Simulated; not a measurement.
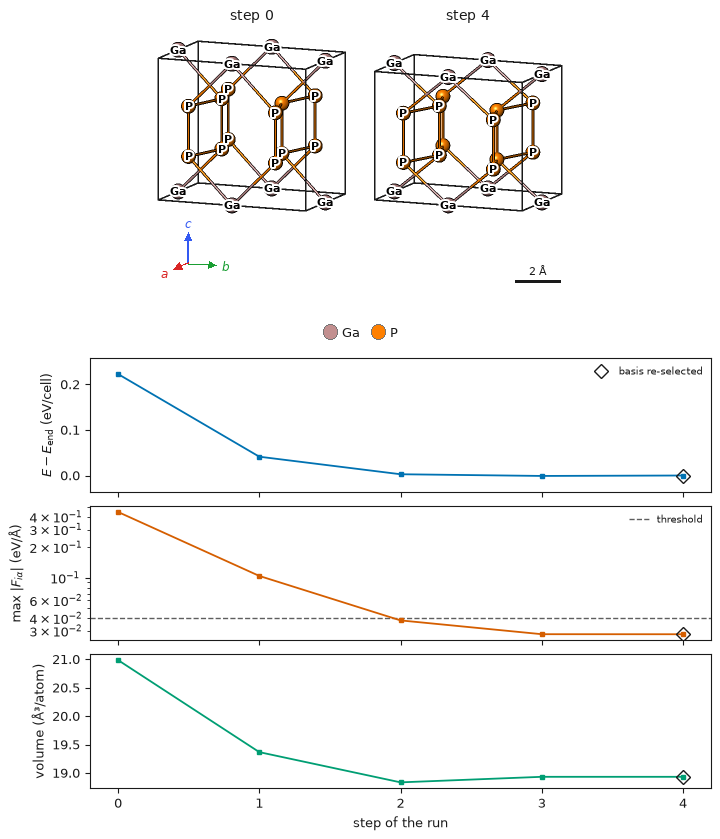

First and last geometry of a relaxation of a crystal of GaP4 (a generated structure, set up in Cmmm) (coarse preliminary run), with the history of the run. A ball-and-stick model of the conventional cell (2 times the calculation's cell), seen slightly off an axis. Lengths and directions refer to the drawn axes.

Method: DFT PBE, scalar-relativistic, plane waves, PAW.

The input:
```yaml
crystal:
  lattice:
    - [2.29814699, -3.55542794, 0.0]
    - [2.29814699, 3.55542794, 0.0]
    - [0.0, 0.0, 6.42094982]
  atoms:
    - { symbol: Ga, position: [0.5, 0.5, 0.0] }
    - { symbol: P, position: [0.7953697, 0.2046303, 0.67740496] }
    - { symbol: P, position: [0.2046303, 0.7953697, 0.67740496] }
    - { symbol: P, position: [0.2046303, 0.7953697, 0.32259504] }
    - { symbol: P, position: [0.7953697, 0.2046303, 0.32259504] }
basis:
  ecutwfc: 420
kpoints:
  mp_grid: { grid: [4, 4, 4] }
hamiltonian:
  xc: pbe
scf:
  occupations: { method: gaussian, width: 0.1 }
  lower_state_search: "off"
output:
  forces: true
  stress: true
  eigenvalues: true
relax:
  adjacent_minimum: "off"
  f_tol: 0.04
  max_steps: 70
  cell: { stress_tol: 0.4 }
```

Run as
```bash
dft run input.yaml --threads 1 --pin off --max-ram 2560MiB --backend cpu --events-out ev --progress --plain --runs-dir out
```

Did the run converge, and what did it change?

Answer. It converged. After 3 accepted moves (4 points after the start) the energy has fallen by 0.223 eV per cell of the calculation. The largest force component goes from 0.45 to 0.028 eV/Å. The pressure goes from −2.89 to 0.07 GPa. The SCF was repeated once at an unchanged geometry on a basis and grid sized afresh for the cell, which shifted the energy by 1.0 meV per cell of the calculation at most. The largest moves relative to the cell, 0.11 Å, are those of P2, P3, P4 and P5. P4 goes along [0 2 −3]. Ga stays in place. The volume changes by −9.8 %, with a 4.596 → 4.568 Å (−0.6 %), b 7.111 → 7.126 Å (+0.2 %), c 6.421 → 5.816 Å (−9.4 %). Among the contacts that change: Ga1–P2 2.950 → 2.816 Å, P2–P5 2.278 → 2.234 Å, P2–P3 2.387 → 2.414 Å. Among the angles between lasting bonds that change: P3–P2–P3 148.6° → 142.2°. The space group stays Cmmm (No. 65). Cost: 36 s on 1 thread of Intel(R) Xeon(R) Processor @ 2.50GHz (Skylake/Cascade Lake) (shared host), peak memory 0.4 GiB.

```tsv
step	E − E(0), meV/atom	largest force component, eV/Å	pressure, GPa	volume, Å³/atom	note
0	0.00	0.4469	-2.89	20.986	
1	-36.29	0.1044	-0.27	19.367	
2	-44.00	0.0380	0.42	18.835	
3	-44.75	0.0278	0.08	18.933	
4	-44.55	0.0278	0.07	18.933	same geometry, new basis
```

Limits of the set-up: the k-point mesh may be coarse for a cell with partly filled bands.
